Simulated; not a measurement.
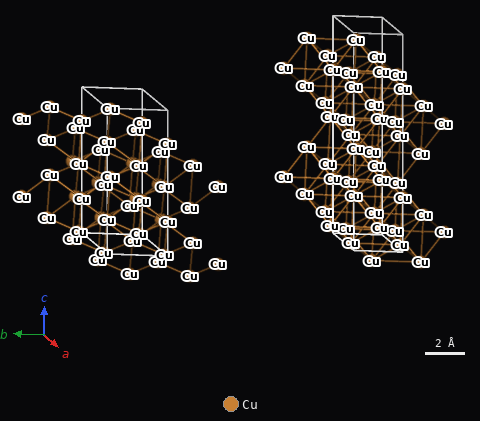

Two geometries of a crystal of Cu (built on the Sb_166 type) (coarse preliminary run), drawn at one scale. One is the start of a relaxation, the other its converged end. The picture is a ball-and-stick view of the conventional cell (3 times the calculation's cell), repeated 3 × 2 × 1 with one cell outlined, seen from a free direction. Lengths and directions refer to the drawn axes.

Level of theory: DFT PBE, scalar-relativistic, plane waves, PAW. Settings: plane-wave cutoff 420 eV; k-point mesh 6 × 6 × 6; occupations gaussian; smearing width 0.1 eV; no spin polarisation; cell and atoms relaxed; force threshold 0.04 eV/Å; at most 70 steps.

### Which one is relaxed?

The right one is the relaxed one. Case: Sb type (R-3m, No. 166). Over 16 accepted moves (21 points after the start) the energy falls by 760 meV per atom. The largest force component goes from 3 to 0.00047 eV/Å. Pressure: 27.55 GPa at the start and 0.03 GPa at the end. The line search rejected the trial steps at points 8, 15 of the run, counted from 0. The SCF was repeated 3 times at an unchanged geometry on a basis and grid sized afresh for the cell, which shifted the energy by 88.0 meV per atom at most. The largest moves relative to the cell, 0.20 Å, are those of Cu atoms. The drawn cell changes as follows: a = b 3.177 → 2.590 Å (−18.5 %), c 8.297 → 12.379 Å (+49.2 %); the volume changes by −0.9 %. Some distances before and after: Cu–Cu 3.177 → 2.590 Å, Cu–Cu 2.145 → 2.548 Å, Cu–Cu 2.470 → 2.548 Å. Bond angles that change, for instance: Cu–Cu–Cu 95.6° → 61.1°, Cu–Cu–Cu 91.7° → 118.9°, Cu–Cu–Cu 80.1° → 61.1°. The space group, which depends on the tolerance, stays R-3m (No. 166).

The PBE cell relaxation behind this (2 atoms in its input) took 15 s of wall time on one thread (processor not recorded). The program was a development build.
